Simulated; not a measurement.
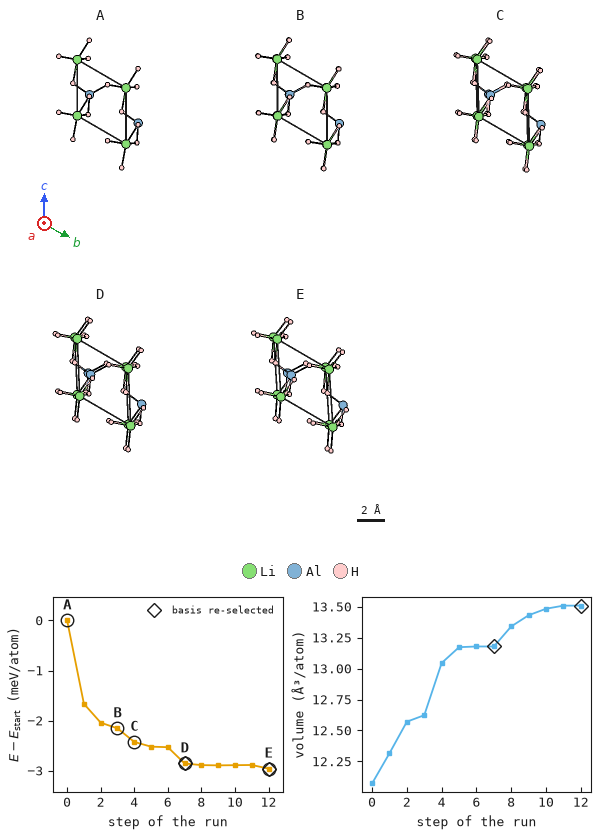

Frames of a relaxation of crystalline LiAlH4 (built on the InPS4-82 type type), marked on the history of the run. The picture is a ball-and-stick view of the cell of the calculation, seen along the a axis.

Method: DFT, r2SCAN+rVV10, plane waves, PAW.

Input
```yaml
crystal:
  lattice:
    - [-2.6173223663, 2.6173223663, 2.6433842185]
    - [2.6173223663, -2.6173223663, 2.6433842185]
    - [2.6173223663, 2.6173223663, -2.6433842185]
  atoms:
    - { symbol: Li, position: [0.0, 0.0, 0.0] }
    - { symbol: Al, position: [0.75, 0.25, 0.5] }
    - { symbol: H, position: [0.0898636176, 0.6205410752, 0.8673170353] }
    - { symbol: H, position: [0.7532240399, 0.2225465824, 0.1326829647] }
    - { symbol: H, position: [0.7774534176, 0.9101363824, 0.5306774575] }
    - { symbol: H, position: [0.3794589248, 0.2467759601, 0.4693225425] }
kpoints:
  mp_grid: { grid: [6, 6, 6] }
hamiltonian:
  xc: r2scan
  dispersion: rvv10
scf:
  occupations: { method: fermi_dirac, width: 0.03 }
relax:
  f_tol: 0.01
  cell: {}
  max_steps: 120
```

Run as
```bash
dft run input.yaml --threads 2 --pin off --max-ram 2211MiB --backend cpu --events-out ev --progress --plain --runs-dir out
```

### Describe the path.

The energy falls by 3.0 meV per atom in 10 accepted moves (12 points after the start). Largest force component: 0.11 eV/Å at the start, 0.0004 eV/Å at the end. The pressure goes from −0.55 to 0.00 GPa. The SCF was repeated twice at an unchanged geometry on a basis and grid sized afresh for the cell, which shifted the energy by 0.3 meV per atom at most. The largest moves relative to the cell, 0.16 Å, are those of H3, H4, H5 and H6. H4 goes along [−1 −3 0]. Li and Al stay in place. The drawn cell changes as follows: a = b = c 4.548 → 4.747 Å (+4.4 %), α 109.7° → 113.8°, β 109.7° → 113.8°, γ 108.9° → 101.0°; the volume changes by +11.9 %. Some distances before and after: Li1–H3 1.852 → 1.826 Å, Al2–H3 1.638 → 1.620 Å. Among the angles between lasting bonds that change: H3–Li1–H4 154.1° → 140.6°, Li1–H6–Al2 114.1° → 120.8°, H3–Li1–H5 92.9° → 96.5°. The space group stays I-4 (No. 82). The run took 3.4 min on 2 threads of AMD EPYC (Zen 3) (shared host), peak memory 0.69 GiB. Energy changes below include the shifts from bases selected anew. From step 0 to 3: H atoms move most (0.06 Å), volume +4.6 %, energy −2.2 meV per atom. From step 3 to 4: H atoms move most (0.06 Å), volume +3.3 %, energy −0.3 meV per atom. From step 4 to 7: volume +1.0 %, energy −0.4 meV per atom. From step 7 to 12: H atoms move most (0.04 Å), volume +2.5 %, energy −0.1 meV per atom.
